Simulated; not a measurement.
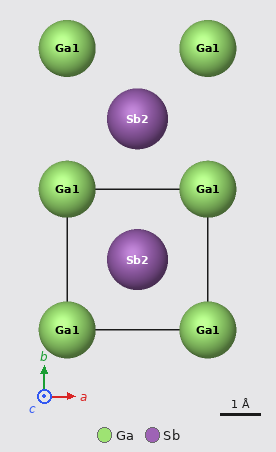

A crystal of GaSb (built on the CsCl type), before the relaxation. A spheres-only model of the cell of the calculation, repeated 1 × 2 × 1 with one cell outlined, seen along the c axis.

These are results of DFT, r2SCAN+rVV10, plane waves, PAW, not measurements.

Input file:
```yaml
crystal:
  lattice:
    - [3.5354429753, 0.0, 0.0]
    - [0.0, 3.5354429753, 0.0]
    - [0.0, 0.0, 3.5354429753]
  atoms:
    - { symbol: Ga, position: [0.0, 0.0, 0.0] }
    - { symbol: Sb, position: [0.5, 0.5, 0.5] }
kpoints:
  mp_grid: { grid: [6, 6, 6] }
hamiltonian:
  xc: r2scan
  dispersion: rvv10
scf:
  occupations: { method: fermi_dirac, width: 0.03 }
relax:
  f_tol: 0.01
  cell: {}
  max_steps: 120
```

Run as
```bash
dft run input.yaml --threads 2 --pin off --max-ram 2211MiB --backend cpu --events-out ev --progress --plain --runs-dir out
```

**Where does the relaxation end?**

Over 2 accepted moves (3 points after the start) the energy falls by 1.5 meV per atom. All forces vanish by symmetry, so only the cell relaxes. The pressure goes from 1.13 to −0.01 GPa. The SCF was repeated once at an unchanged geometry on a basis and grid sized afresh for the cell, which shifted the energy by 0.1 meV per atom at most. No atom moves by more than 0.005 Å relative to the cell. Cell: a = b = c 3.535 → 3.559 Å (+0.7 %). Volume +2.0 %. Some distances before and after: Ga1–Sb2 3.062 → 3.082 Å. The space group stays Pm-3m (No. 221). The run took 8.1 s on 2 threads of Intel(R) Xeon(R) Platinum 8488C (Sapphire Rapids), with other jobs on the host, peak memory 0.53 GiB.

History of the run:

```csv
step,"E − E(0), meV/atom","pressure, GPa","volume, Å³/atom",note
0,0.00,1.13,22.095,
1,-1.33,-0.28,22.655,
2,-1.45,-0.01,22.543,
3,-1.54,-0.01,22.543,"same geometry, new basis"
```

The structure at the end:

```
CELL_PARAMETERS angstrom
3.55917 0.00000 0.00000
0.00000 3.55917 0.00000
0.00000 0.00000 3.55917
ATOMIC_POSITIONS crystal
Ga 0.00000 0.00000 0.00000
Sb 0.50000 0.50000 0.50000
```
